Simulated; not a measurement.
**Run report: RbBr, band-structure calculation**

The run: band-structure calculation of RbBr (Fm-3m, 2 atoms in the cell). Method and program: DFT, r2SCAN, plane waves, PAW, no spin polarisation.

The structure was built on a prototype by a generator. The geometry comes from this level: r2SCAN (a point of a series of strains). Figures and captions count atoms from 1; the log counts them from 0 in places.

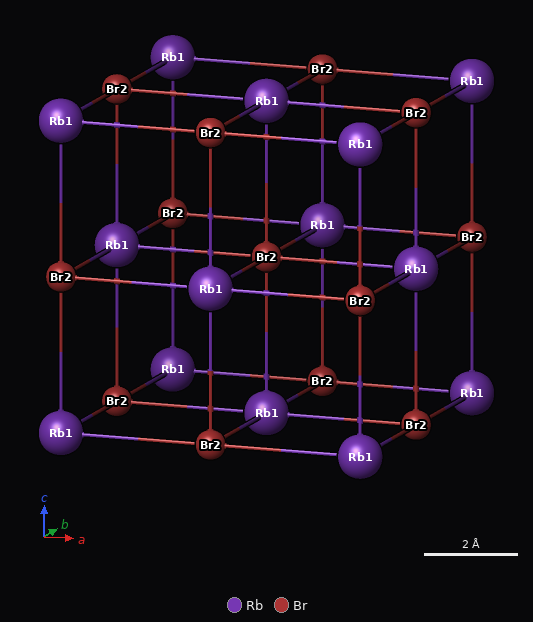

*The input geometry (ball-and-stick view of the cell 4 times as large as that of the calculation, set on its symmetry axes, seen slightly off an axis; atoms are numbered from 1 in the order of the input).*

Near neighbours in the crystal (not all of them lie inside the picture): Rb has 6 Br at 3.46 Å; Br has 6 Rb at 3.46 Å.

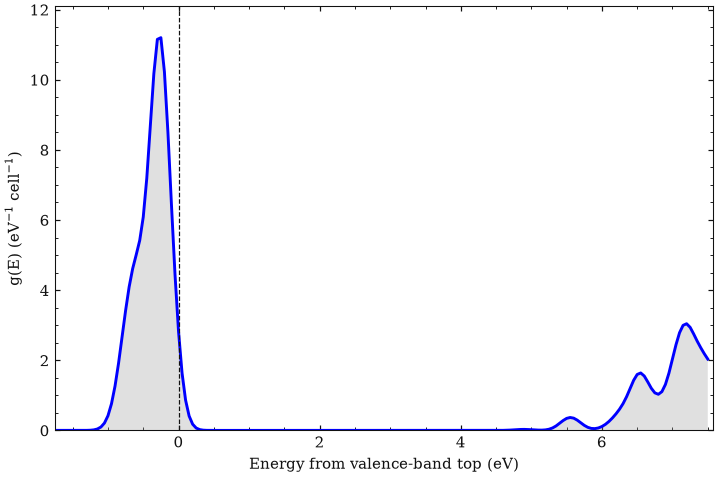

*Density of states (the curve is built from the levels of the k mesh with Gaussians 0.3 eV wide, which also blur the band edges), with energies from the valence-band top.*

There is a gap of 4.89 eV on the k-point mesh. Small ripples come from the finite k-point mesh.

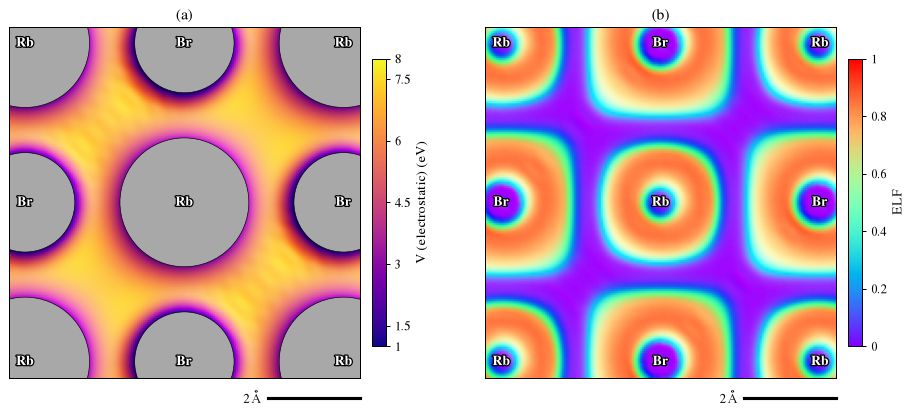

*(a) electrostatic potential energy of an electron; (b) electron localisation function on the (100) plane of the conventional cell. Grey discs, where drawn, cover atomic cores.*

The section cuts through Rb and Br sites. Rb–Br (3.46 Å): the ELF is about 0.05 at the midpoint, as expected for ionic bonding with no shared pair. The strong features right at Rb lie inside the PAW spheres (semicore, d or f shells) and say nothing about bonding. Outside the cores the potential energy rises away from the atoms and is highest about 1.8 Å from the nearest atoms; outside the discs it spans about 6 eV, and its zero is arbitrary. The plotted fields are those of the smooth pseudo-waves, so they aren't physical inside the PAW spheres.

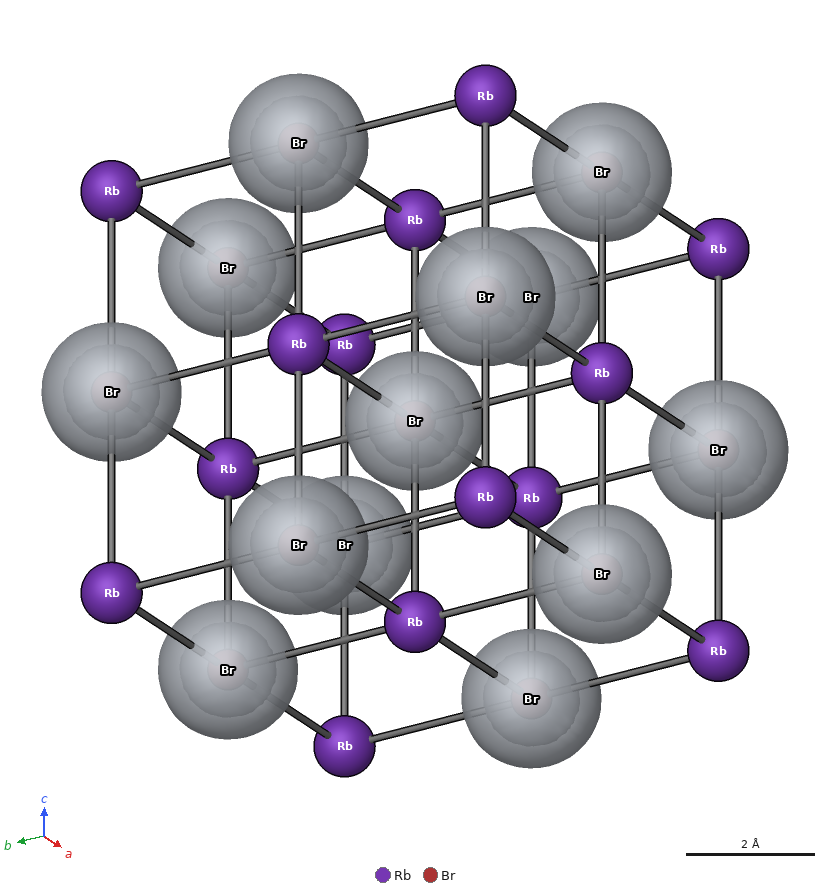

*Isosurface of the ELF at 0.85 (grey), seen at an oblique angle. Core shells and regions of very low density are left out. Sticks mark near contacts. The outline is the cell set on symmetry axes.*



The input that produced these results follows, with the program's output.

The input:
```yaml
crystal:
  lattice:
    - [0.0, 3.4608258933, 3.4608258933]
    - [3.4608258933, 0.0, 3.4608258933]
    - [3.4608258933, 3.4608258933, 0.0]
  atoms:
    - { symbol: Rb, position: [0.0, 0.0, 0.0] }
    - { symbol: Br, position: [0.5, 0.5, 0.5] }
kpoints:
  mp_grid: { grid: [6, 6, 6] }
  band_path:
    path:
      - [0.0, 0.0, 0.0]
      - [0.5, 0.0, 0.5]
      - [0.625, 0.25, 0.625]
      - [0.375, 0.375, 0.75]
      - [0.5, 0.5, 0.5]
      - [0.5, 0.25, 0.75]
    npoints: 1
hamiltonian:
  xc: r2scan
scf:
  occupations: { method: fixed }
  n_extra_bands: 4
output:
  forces: true
  stress: true
  eigenvalues: true
  write_density: true
  write_potential: true
  elf: true
  volumetric_format: npy
```

Command:
```bash
dft run input.yaml --threads 2 --pin off --max-ram 2211MiB --backend cpu --events-out ev --progress --plain --runs-dir out
```

Output:
```
scf.n_extra_bands = 4 over 8 filled bands (N_el = 16.0): the run solves 12 bands
Engine: dft, aarch64-unknown-linux-gnu
Pseudopotentials: kind: paw
Pseudopotential: Rb, paw, valence charge 9, recommended cutoff 500 eV (meta_gga), Rb.paw
Pseudopotential: Br, paw, valence charge 7, recommended cutoff 500 eV (meta_gga), Br.paw
Functional definition: r2SCAN
  parameter k0 = 0.174
  parameter k1 = 0.065
  parameter a1 = 4.9479
  exchange = r2scan_x(k0 = k0, k1 = k1, a1 = a1)
  correlation = r2scan_c
Crystal: 2 atoms, lattice volume = 82.903 Å³
Basis set: ecut = 500 eV, 2085 PW (Γ), exchange–correlation on 144×144×144 points (64 copies of the dense FFT grid, shifted against one another)
Bands: 12, of which v1, the nominal top of the filled ones, is band 8 counted from 1 (7 counted from 0)
Symmetry: 48 space group operations
Space group: Fm-3m (ITA 225), of the structure as read, at distance tolerance 4.4e-5 Å
k-points: 16 of 216
Non-local potential: Rb, projectors of the file, l = 0: 3, l = 1: 2, l = 2: 2
Non-local potential: Br, projectors of the file, l = 0: 2, l = 1: 2, l = 2: 2
PAW form: soft (Blöchl's): semilocal exchange-correlation on the pseudo side does not see the compensation charge
PAW frozen core: Rb, regenerated for the run's functional (the file was generated under x = pbe(κ = 0.804, μ = 0.2195149727645171), c = pbe(β = 0.06672455060314922))
PAW frozen core: Br, regenerated for the run's functional (the file was generated under x = pbe(κ = 0.804, μ = 0.2195149727645171), c = pbe(β = 0.06672455060314922))
PAW one-centre angular grid: Rb, 302 points (default); XC on 160 Gauss nodes
PAW one-centre angular grid: Br, 302 points (default); XC on 160 Gauss nodes
Initial density: superposition of atomic densities (neutral atoms: chi_scale 0, normalization atom), corrected by the library's trained network
Initial wavefunctions: pseudopotential atomic-orbital guess
Functional: x = r2scan, c = r2scan; τ floored in thin density (d = 2e-4 eV/Å³)
SCF iter   1: F=—  HF=-6074.816203 eV  |F-HF|=—  |Δ(HF+E_count)|=         —  Δρ=2.49e-3  dr2=2.39e-3  dr2_τ=2.64e-3  ethr=1.77e-3  ⟨swp⟩=6.4  Hψ=1143  notcnv=0  defer=27
preconditioner: auto → none  [insulator: Δε(μ)=4.985 eV  Ē_g=14.148 eV  n_scr=14 (ndim 8)  ℏωp=15.3 eV  f_vac=0.087  ε∞_Penn≈2.2]
SCF iter   2: F=—  HF=-6074.832717 eV  |F-HF|=—  |Δ(HF+E_count)|=   1.65e-2  Δρ=1.37e-3  dr2=4.50e-4  dr2_τ=8.77e-5  ethr=1.49e-5  ⟨swp⟩=3.3  Hψ=527  notcnv=0  defer=30
SCF iter   3: F=—  HF=-6074.832983 eV  |F-HF|=—  |Δ(HF+E_count)|=   2.66e-4  Δρ=2.78e-4  dr2=4.16e-5  dr2_τ=1.14e-5  ethr=2.81e-6  ⟨swp⟩=2.3  Hψ=321  notcnv=0  defer=30
SCF iter   4: F=—  HF=-6074.832990 eV  |F-HF|=—  |Δ(HF+E_count)|=   7.71e-6  Δρ=2.16e-5  dr2=4.88e-7  dr2_τ=5.39e-8  ethr=2.60e-7  ⟨swp⟩=2.1  Hψ=276  notcnv=0  defer=30
iter 5 did not close the SCF: its close was put off for the readings that it lacked (scf_convergence_deferred on its scf_iter line)
SCF iter   5: F=-6074.832991 eV  HF=-6074.832991 eV  |F-HF|=3.14e-8  |Δ(HF+E_count)|=   7.54e-7  Δρ=7.21e-6  dr2=2.34e-8  dr2_τ=1.41e-8  ethr=3.05e-9  ⟨swp⟩=2.2  Hψ=332  notcnv=0  defer=31
SCF iter   6: F=-6074.832991 eV  HF=-6074.832991 eV  |F-HF|=1.58e-9  |Δ(HF+E_count)|=   3.70e-8  Δρ=2.38e-6  dr2=2.19e-9  dr2_τ=1.47e-9  ethr=1.47e-10  ⟨swp⟩=11.3  Hψ=1735  notcnv=0
SCF 1 converged in 6 iterations: F = -6074.832991 eV  dr2 = 2.19e-9
  greatest PAW one-centre occupation: 0.973 electrons in one spin orbital (limit 2), on the Rb atom at site 0 (counted from 0), in its partial waves of l = 0
NSCF: frozen V_eff on 6 k-points
SCF converged after 6 iterations
Free energy (F): -6074.832991 eV
Harris-Foulkes:  -6074.832991 eV  (|F-HF|=1.58e-9)
Internal energy: -6074.832991 eV  (E = F + TS)
E sigma→0 (E₀):  -6074.832991 eV
Fermi energy:    0.620501 eV
--- Per-component energies (eV) ---
  E_band       = -120.663957
  E_kinetic    = 328.077269
  E_local      = -810.782265  (includes V_loc(G=0)·N_el)
  E_nonlocal   = 241.931053
  E_hartree    = 210.568937
  E_xc         = -376.603485
  E_vxc        = -267.216113  (∫ρ·V_xc dr)
  E_paw        = -4904.909179  (= ΣΔE_a)
  E_vpaw       = -48.070873  (= ΣTr[D̂ρ^β])
  E_aug_tail   = -0.000001  (compensation charges beyond the density's cutoff)
  E_vtau       = 14.259869  (kinetic-family band-sum trace: ∫τ·v_τ [+ j·A + Jᵃ·Aᵃ] dr)
  E_ewald      = -762.810200
  E_core_change = -0.305121  (= ΣΔE_core)
  E_smearing   = -0.000000  (= −TS)
  E_closure    = 0.000000  (closes the sum)
  Σ components = -6074.832991   (vs F -6074.832991, Δ=0.00e0)
--- Forces (eV/Å), atoms counted from 1 ---
  atom   1  Rb    -0.00000000    -0.00000000    -0.00000000
  atom   2  Br     0.00000000    -0.00000000    -0.00000000
  max |Σ_I F_I| component: 2.37e-29 eV/Å
--- Stress (GPa, compression-positive) ---
        0.026106       0.000000       0.000000
       -0.000000       0.026106      -0.000000
        0.000000      -0.000000       0.026106
  P = ⅓ Tr σ = 0.0261 GPa (0.261 kbar)
--- Band table (eV; the first three rows and the last of 16) ---
  k-point 0: bands = ["-24.6327", "-11.9488", "-8.1418", "-8.1418", "-8.1418", "0.6205", "0.6205", "0.6205", "5.5135", "8.4956", "8.4956", "8.4956"]
  k-point 1: bands = ["-24.6306", "-11.9580", "-8.1433", "-8.1433", "-8.1301", "0.3445", "0.5355", "0.5355", "6.1274", "8.3023", "8.8268", "8.8268"]
  k-point 2: bands = ["-24.6265", "-11.9760", "-8.1463", "-8.1463", "-8.1068", "-0.1071", "0.3751", "0.3751", "7.3270", "8.3985", "9.7515", "9.7515"]
  k-point 15: bands = ["-24.6221", "-11.9159", "-8.2776", "-8.2293", "-8.1441", "0.2072", "0.2398", "0.3613", "7.4038", "9.0450", "9.1957", "10.3081"]
```

File bands.tsv:
```
# k_distance	band_0	band_1	band_2	band_3	band_4	band_5	band_6	band_7	band_8	band_9	band_10	band_11
# fermi_ev = 0.620501
# lock_threshold_ev = 1e-6
# [0, 0, 0] at k_distance = 0.000000
# [0.5, 0, 0.5] at k_distance = 0.907758
# [0.625, 0.25, 0.625] at k_distance = 1.228699
# [0.375, 0.375, 0.75] at k_distance = 1.784585
# [0.5, 0.5, 0.5] at k_distance = 2.340471
# [0.5, 0.25, 0.75] at k_distance = 2.982353
# levels_relative_to = fermi_ev
# free_energy_ev = -6074.832991
# largest_residual_norms_ev = 8.310e-4 2.378e-3 1.419e-3 1.851e-3 2.601e-3 1.761e-3 1.813e-3 2.241e-3 1.778e-3 1.399e-3 2.463e-3 2.722e-3
0.000000	-25.253181	-12.569337	-8.762254	-8.762254	-8.762254	0.000000	0.000000	0.000000	4.892985	7.875146	7.875146	7.875146
0.907758	-25.242657	-12.517621	-8.922412	-8.825656	-8.825656	-0.471778	-0.158075	-0.158075	6.093703	7.832636	9.566684	9.994612
1.228699	-25.242770	-12.544009	-8.894649	-8.803991	-8.787110	-0.461387	-0.407681	-0.247912	6.813585	8.581467	8.816601	9.597192
1.784585	-25.242770	-12.544009	-8.894649	-8.803991	-8.787110	-0.461387	-0.407681	-0.247912	6.813585	8.581467	8.816601	9.597192
2.340471	-25.244950	-12.605442	-8.768324	-8.768324	-8.715800	-0.920941	-0.321402	-0.321402	7.217151	8.178034	10.134809	10.134809
2.982353	-25.242545	-12.542653	-8.873926	-8.873926	-8.744157	-0.451594	-0.343183	-0.343183	7.542840	7.542840	9.013079	9.312803
```

File rho_z.tsv:
```
# z_ang	rho[e/angstrom^3]
# format = dft-planar-average/11
# lattice	0.000000000	3.460825893	3.460825893
# lattice	3.460825893	0.000000000	3.460825893
# lattice	3.460825893	3.460825893	0.000000000
# sites	2
# site	37	0.000000000	0.000000000	0.000000000
# site	35	3.460825893	3.460825893	3.460825893
0.000000	2.763406e-1
0.135954	2.751285e-1
0.271908	2.698366e-1
0.407862	2.569853e-1
0.543816	2.345573e-1
0.679770	2.044711e-1
0.815724	1.723137e-1
0.951679	1.447653e-1
1.087633	1.268969e-1
1.223587	1.209937e-1
1.359541	1.267435e-1
1.495495	1.416872e-1
1.631449	1.615248e-1
1.767403	1.809872e-1
1.903357	1.957093e-1
2.039311	2.040557e-1
2.175265	2.072812e-1
2.311219	2.078999e-1
2.447173	2.078802e-1
2.583128	2.078999e-1
2.719082	2.072812e-1
2.855036	2.040557e-1
2.990990	1.957093e-1
3.126944	1.809872e-1
3.262898	1.615248e-1
3.398852	1.416872e-1
3.534806	1.267435e-1
3.670760	1.209937e-1
3.806714	1.268969e-1
3.942668	1.447653e-1
4.078622	1.723137e-1
4.214577	2.044711e-1
4.350531	2.345573e-1
4.486485	2.569853e-1
4.622439	2.698366e-1
4.758393	2.751285e-1
```

File v_z.tsv:
```
# z_ang	v_es[eV]	v_tot[eV]
# format = dft-planar-average/11
# xc	r2scan
# density_cutoff_ev	2000
# datasets	Rb=:simpson_from_first_knot:soft:shift=0	Br=:simpson_from_first_knot:soft:shift=0
# lattice	0.000000000	3.460825893	3.460825893
# lattice	3.460825893	0.000000000	3.460825893
# lattice	3.460825893	3.460825893	0.000000000
# sites	2
# site	37	0.000000000	0.000000000	0.000000000
# site	35	3.460825893	3.460825893	3.460825893
0.000000	-4.482992e0	-1.216581e1
0.135954	-4.152596e0	-1.184532e1
0.271908	-3.214654e0	-1.089114e1
0.407862	-1.821351e0	-9.450207e0
0.543816	-2.007668e-1	-7.757308e0
0.679770	1.392389e0	-6.023897e0
0.815724	2.741633e0	-4.525254e0
0.951679	3.726480e0	-3.428374e0
1.087633	4.342324e0	-2.719760e0
1.223587	4.662644e0	-2.364290e0
1.359541	4.677381e0	-2.383557e0
1.495495	4.289794e0	-2.855948e0
1.631449	3.502747e0	-3.813762e0
1.767403	2.478024e0	-5.125803e0
1.903357	1.431426e0	-6.547613e0
2.039311	5.265355e-1	-7.853684e0
2.175265	-1.494765e-1	-8.891936e0
2.311219	-5.629401e-1	-9.557273e0
2.447173	-7.017047e-1	-9.784549e0
2.583128	-5.629401e-1	-9.557273e0
2.719082	-1.494765e-1	-8.891936e0
2.855036	5.265355e-1	-7.853684e0
2.990990	1.431426e0	-6.547613e0
3.126944	2.478024e0	-5.125803e0
3.262898	3.502747e0	-3.813762e0
3.398852	4.289794e0	-2.855948e0
3.534806	4.677381e0	-2.383557e0
3.670760	4.662644e0	-2.364290e0
3.806714	4.342324e0	-2.719760e0
3.942668	3.726480e0	-3.428374e0
4.078622	2.741633e0	-4.525254e0
4.214577	1.392389e0	-6.023897e0
4.350531	-2.007668e-1	-7.757308e0
4.486485	-1.821351e0	-9.450207e0
4.622439	-3.214654e0	-1.089114e1
4.758393	-4.152596e0	-1.184532e1
```

Results in brief:

| quantity | value |
| --- | --- |
| outcome | converged |
| space group (tolerance 0.01 Å) | Fm-3m (225) |
| electrons treated | 16 |
| free energy | −6074.8330 eV |
| Fermi energy | 0.621 eV |
| gap on the k-point mesh | 4.89 eV |
| pressure | 0.03 GPa |
| largest force (length of the vector) | under 0.001 eV/Å |
| hardware | 2 threads of an Arm (aarch64) CPU, shared host |
| wall time | 4.6 s (CPU time 8.3 s) |
| peak memory | 0.51 GiB |
